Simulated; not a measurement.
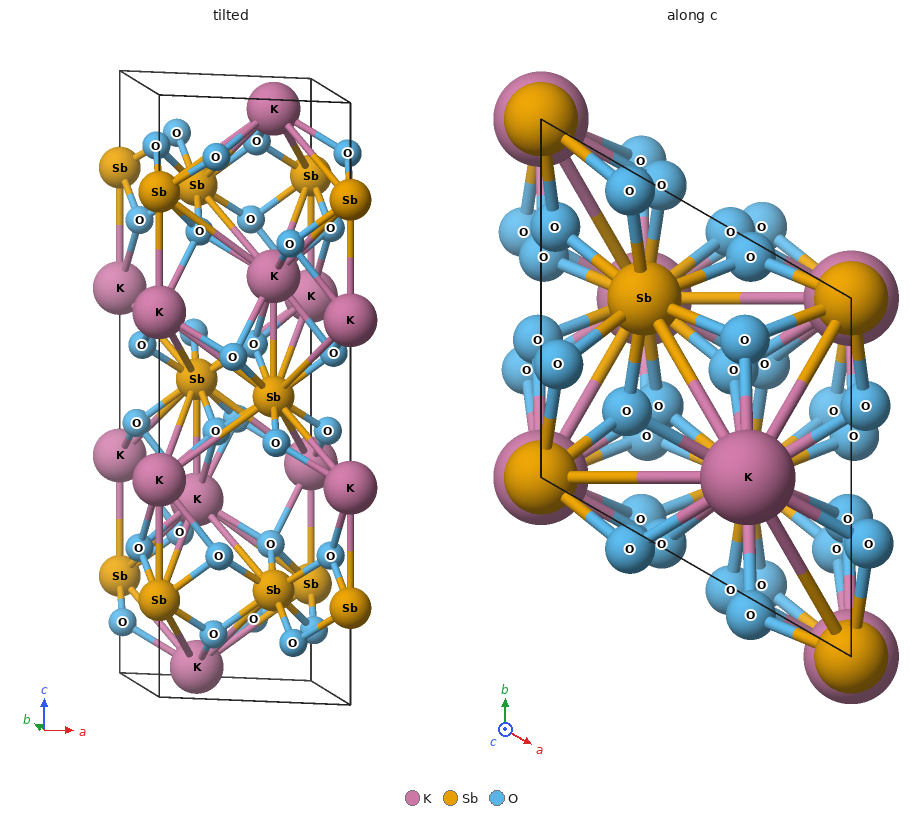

Ball-and-stick representation of a periodic structure, projected slightly off an axis and along the c axis. Thin lines show the conventional unit cell, with boundary atoms drawn in all their periodic places. Cell: a = 5.61 Å, b = 5.61 Å, c = 16.87 Å, α = 90.00°, β = 90.00°, γ = 120.00°.

Provenance: a generated cell, made by putting these elements into a known structure type (the compound may or may not exist in this form); not relaxed. It was the input of a calculation with the program.

What can be read from this drawing?

Answer. The stoichiometry is KSbO₃. The atoms follow space group R-3 (No. 148); the Bravais lattice is rhombohedral (trigonal R). In the cell are 6 K, 6 Sb, 18 O, which makes 6 formula units. The O atoms are each bonded to two K and two Sb (about 2.5 to 2.7 Å to K, 2.1 Å to Sb). With all bonds counted the structure is a three-dimensional framework. Leaving out the bonds to K, what remains is SbO3 layers parallel to (001).

All computed values are from the program, DFT, PAW plane waves, PBE0. Settings: a basis cut at 420 eV, k-points about 0.67 Å⁻¹ apart, Fermi-Dirac smearing of 0.1 eV, no spin polarisation.

Does it come out as a metal, or with a gap?

Answer. An insulator at this level, with a gap of 4.46 eV on the k-mesh.

What does a Bader analysis give?

Answer. K +0.86 e; Sb +2.82 e; O -1.23 e.

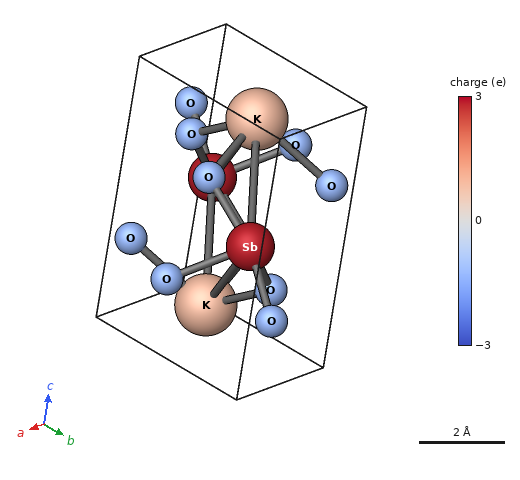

The atoms coloured by those charges. The run's cell of 10 atoms is drawn, so axes and origin can differ from the first picture.

Are forces and stress small enough to call this relaxed?

Answer. No. The largest force is 2.58 eV/Å, on O. The pressure is -9.8 GPa, so the cell would contract.

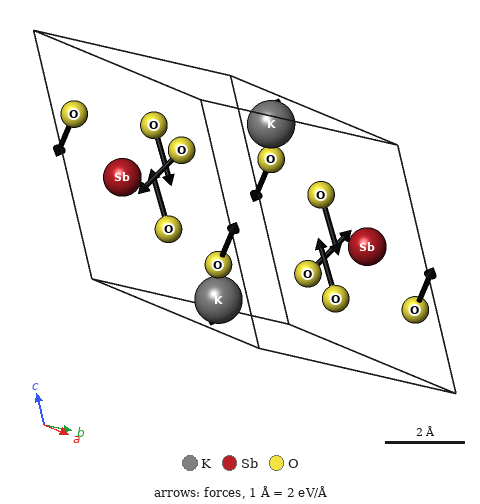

The forces as arrows. The run's cell of 10 atoms is drawn, so axes and origin can differ from the first picture.

Time and hardware: the run behind this (10 atoms in its input) took 56 s of wall time on 2 threads (processor not recorded). The program was a development build.
